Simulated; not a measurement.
System: NaSbTe$_{2}$, space group R-3m (No. 166), 4 atoms in the primitive cell, relaxed with r2SCAN; a = 4.406 Å, c = 22.695 Å (hexagonal axes). Starting point: PBE, built-in PAW set, no spin polarisation, no spin-orbit coupling, 4×4×4 k mesh, 420 eV cutoff, fixed occupations. Many-body step: G0W0 with empty bands 478, screening cutoff 140 eV and frequency treatment contour deformation.

In PBE the smallest gap over these k points is 0.80 eV, with direct gaps of 1.05 eV at Z, 1.76 eV at Γ and 2.39 eV at (0.00, 0.25, −0.25).

Q: What does G0W0 give?

A: Over the k points that were corrected, the smallest gap goes from 0.80 eV in PBE ((0.00, 0.25, −0.25) to Z) to 1.21 eV in G0W0 ((0.00, 0.25, −0.25) to Z), a change of +0.41 eV (+51 %). Counted from the valence top, the lowest empty level moves by +0.41 eV at Z, +0.39 eV at Γ and +0.42 eV at (0.00, 0.25, −0.25); over the 12 points that were corrected the shifts run from +0.38 to +0.42 eV: a spread of 0.04 eV on a mean of 0.40 eV, so one scissor shift describes this level well. Only two empty levels a point were corrected, so a higher one could drop under them. The quasiparticle weight (renormalisation factor) lies between 0.72 and 0.76 for the top filled and first empty levels.

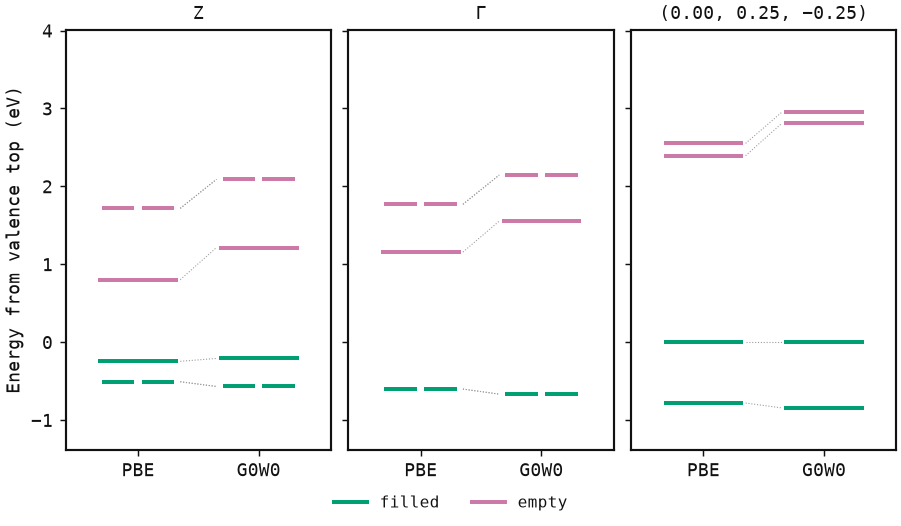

Levels at Z, Γ and (0.00, 0.25, −0.25) in PBE and in G0W0, each set counted from its own valence top. Degenerate partners of corrected states are drawn at the same energy at named points, and can be missing at the others. In reduced coordinates of the cell that was run, Z is (0.5, 0.5, 0.5).

| k point | PBE direct gap (eV) | G0W0 direct gap (eV) |
| --- | --- | --- |
| Z | 1.05 | 1.42 |
| Γ | 1.76 | 2.22 |
| (0.00, 0.25, −0.25) | 2.39 | 2.81 |

The GW screening of so narrow a gap isn't settled on this k mesh. Spin-orbit coupling is left out, which matters for Te and Sb. The k mesh is thin for GW. The cell was built by a generator and needn't be a form met in nature. Bands, cutoffs and mesh are finite, so these values aren't at the basis limit.

Cost: the run behind this (4 atoms in its input) took 19 min of wall time on 2 threads of Arm Neoverse V2, with a peak memory of 1.4 GiB. Launch command: `dft run input.yaml --threads 2 --pin off --max-ram 3686MiB --backend cpu --events-out ev --progress --plain --runs-dir out`. The host was shared, and the program was a development build.
